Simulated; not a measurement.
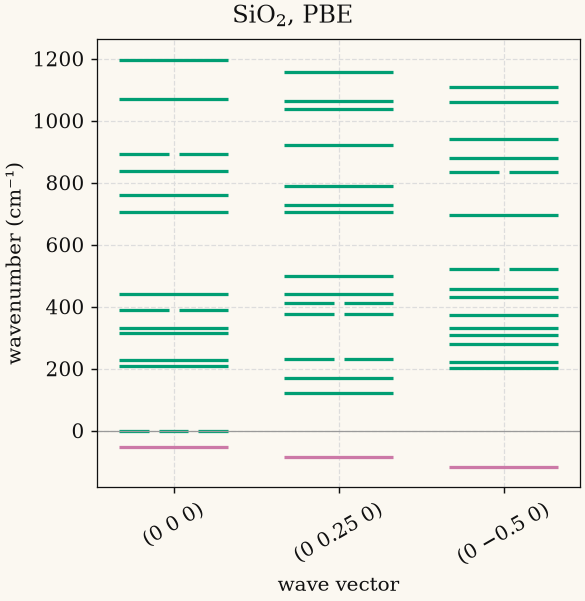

The picture above shows the phonon frequencies at several wave vectors (in fractions of the reciprocal vectors of the given cell) for SiO₂, space group Pmma (No. 51) (cell built by us, not taken from a database). Imaginary frequencies are drawn as negative.

Structure:
```yaml
crystal:
  lattice:
    - [5.28895, 0.00000, 0.00000]
    - [0.00000, 2.81328, 0.00000]
    - [0.00000, 0.00000, 6.38365]
  atoms:
    - { symbol: Si, position: [0.75000, 0.00000, 0.85353] }
    - { symbol: Si, position: [0.25000, 0.00000, 0.14647] }
    - { symbol: O, position: [0.75000, 0.50000, 0.71766] }
    - { symbol: O, position: [0.25000, 0.50000, 0.28234] }
    - { symbol: O, position: [0.00000, 0.00000, 0.00000] }
    - { symbol: O, position: [0.50000, 0.00000, 0.00000] }
```

Calculation: harmonic phonon frequencies at the irreducible points of a q mesh with atoms at rest in the given cell, q in fractions of the reciprocal cell vectors, no long-range term at q = 0, imaginary frequencies are negative, the first points where there are many; plane waves with PAW datasets. Level: PBE, no spin polarisation.

wave cutoff 420 eV; k mesh 4×8×4; occupations fixed; pressure 0 GPa; phonon method linear response; q mesh 1×4×1.

Question: Is the structure dynamically stable by these modes?

Answer: Three modes are imaginary at (0 0 0), (0 0.25 0) and (0 −0.5 0), the softest at 116.6i cm⁻¹, so the structure is dynamically unstable.

Question: What is the highest frequency?

Answer: The highest mode among the wave vectors computed lies at 1196.5 cm⁻¹, at (0 0 0) (at the zone centre itself the field of polar modes is left out).

Limits of the calculation: vibrations at or below zero.

Run time: the PBE phonon run behind this took 5.9 min (wall time) on one thread of Intel Xeon Platinum 8259CL (Skylake/Cascade Lake), with a peak memory of 1 GiB. Command: `dft run input.yaml --threads 1 --pin off --max-ram 2560MiB --backend cpu --events-out ev --progress --plain --runs-dir out`. The host was shared with other jobs. The program was a development build.
